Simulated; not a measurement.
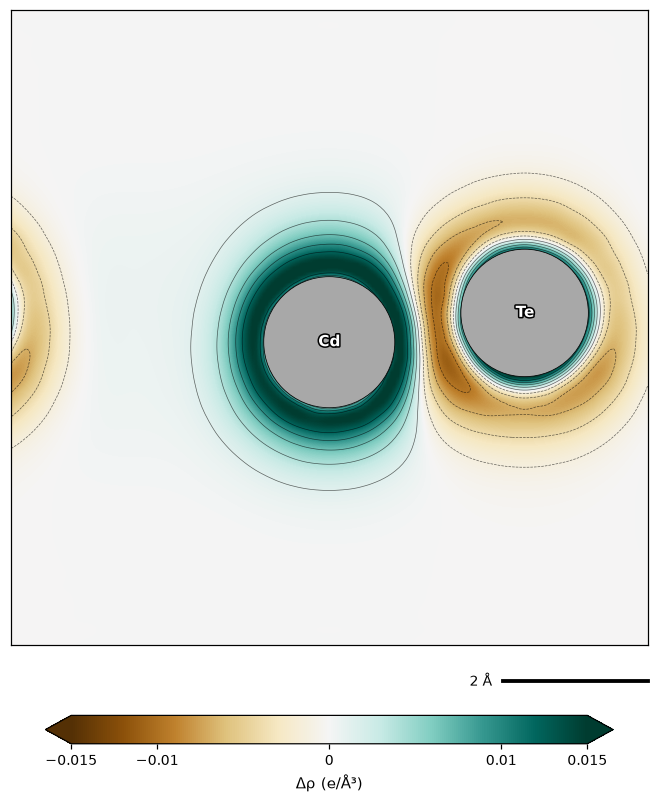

CdTe (slab). Difference of the valence pseudo-densities of two functionals at the same geometry, on the (110) plane of the calculation cell, a cut from vacuum to vacuum: one of LDA and PBE0 less the other.

Both computed with an electronic-structure code (plane waves, PAW), on the same k-point mesh. Grey discs cover the atomic cores.

```
CELL_PARAMETERS angstrom
4.69362 0.00000 0.00000
-2.34681 4.06479 0.00000
0.00000 0.00000 24.60000
ATOMIC_POSITIONS crystal
Cd 0.33333 0.66667 0.32508
Te 0.66667 0.33333 0.34159
```

### Which was subtracted from which, and what does the map show?

It is LDA less PBE0. Against PBE0, LDA gives more density around Cd (+0.015 e/Å³ on average at 1.1 Å from the nucleus) and a change of −0.006 e/Å³ at the midpoint of Cd–Te.

Cost: of two timed runs behind this (inputs of 2 atoms), the shorter took 4.8 s of wall time and the longer 89 s, on 2 threads of AMD EPYC 7R13 (Zen 3), plus one NVIDIA H100 GPU for one of the runs. The hosts were shared with other jobs. The program was a development build.
